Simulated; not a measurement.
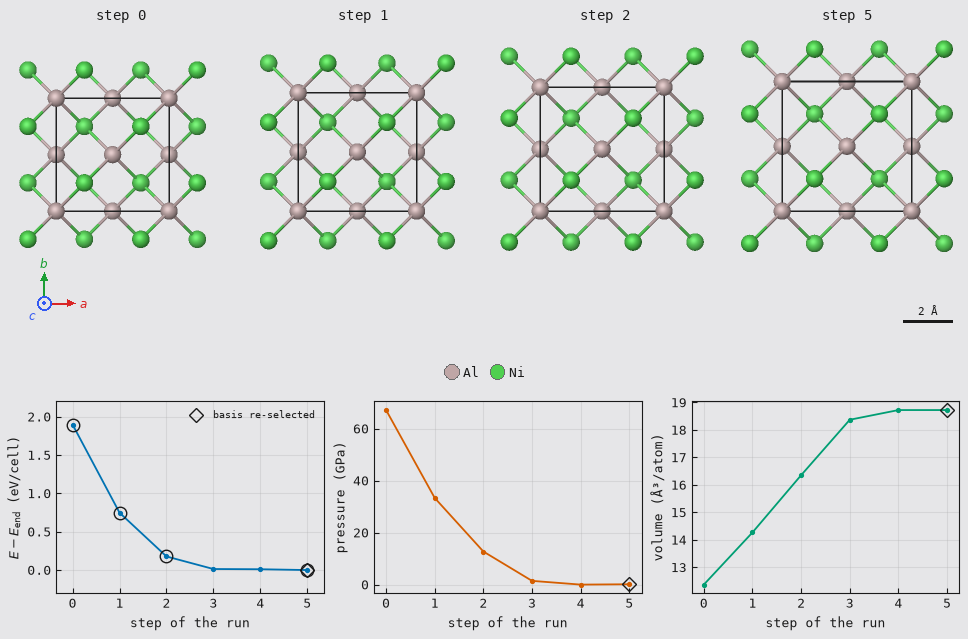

Frames of a relaxation of a crystal of AlNi (built on the zinc blende_216 type) (coarse preliminary run), marked on the history of the run. Style: ball-and-stick. Shown: the conventional cell (4 times the calculation's cell), along the c axis. Lengths and directions refer to the drawn axes.

Case: zinc blende type (F-43m, No. 216).

These are results of an electronic-structure code, DFT r2SCAN, scalar-relativistic, plane waves, PAW, not measurements.

The input:
```yaml
crystal:
  lattice:
    - [0.0, 2.3127756267, 2.3127756267]
    - [2.3127756267, 0.0, 2.3127756267]
    - [2.3127756267, 2.3127756267, 0.0]
  atoms:
    - { symbol: Al, position: [0.0, 0.0, 0.0] }
    - { symbol: Ni, position: [0.75, 0.75, 0.75] }
basis:
  ecutwfc: 500
kpoints:
  mp_grid: { grid: [6, 6, 6] }
hamiltonian:
  xc: r2scan
scf:
  occupations: { method: gaussian, width: 0.1 }
  lower_state_search: "off"
output:
  forces: true
  stress: true
  eigenvalues: true
relax:
  adjacent_minimum: "off"
  f_tol: 0.04
  max_steps: 70
  cell: { stress_tol: 0.4 }
```

Run as
```bash
dft run input.yaml --threads 1 --pin off --max-ram 3072MiB --backend cpu --events-out ev --progress --plain --runs-dir out
```

**What happens along the run?**

After 4 accepted moves (5 points after the start) the energy has fallen by 1.897 eV per cell of the calculation. All forces vanish by symmetry, so only the cell relaxes. Pressure: 67.16 GPa at the start and 0.13 GPa at the end. The SCF was repeated once at an unchanged geometry on a basis and grid sized afresh for the cell, which shifted the energy by 10.7 meV per cell of the calculation at most. No atom moves by more than 0.005 Å relative to the cell. The volume changes by +51.4 %, with a = b = c 4.626 → 5.311 Å (+14.8 %). Some distances before and after: Al1–Ni2 2.003 → 2.300 Å. The space group stays F-43m (No. 216). The run took 17 s on 1 thread of Arm Neoverse V2 (shared host), peak memory 0.41 GiB. Energy changes below include the shifts from bases selected anew. From step 0 to 1: volume +15.3 %, energy −1.150 eV per cell of the calculation. From step 1 to 2: volume +14.6 %, energy −0.570 eV per cell of the calculation. From step 2 to 5: volume +14.5 %, energy −0.177 eV per cell of the calculation.

| step | E − E(0), meV/atom | pressure, GPa | volume, Å³/atom | note |
| --- | --- | --- | --- | --- |
| 0 | 0.00 | 67.16 | 12.371 |  |
| 1 | -574.84 | 33.33 | 14.270 |  |
| 2 | -860.04 | 12.73 | 16.354 |  |
| 3 | -941.97 | 1.44 | 18.372 |  |
| 4 | -943.38 | 0.00 | 18.724 |  |
| 5 | -948.70 | 0.13 | 18.724 | same geometry, new basis |
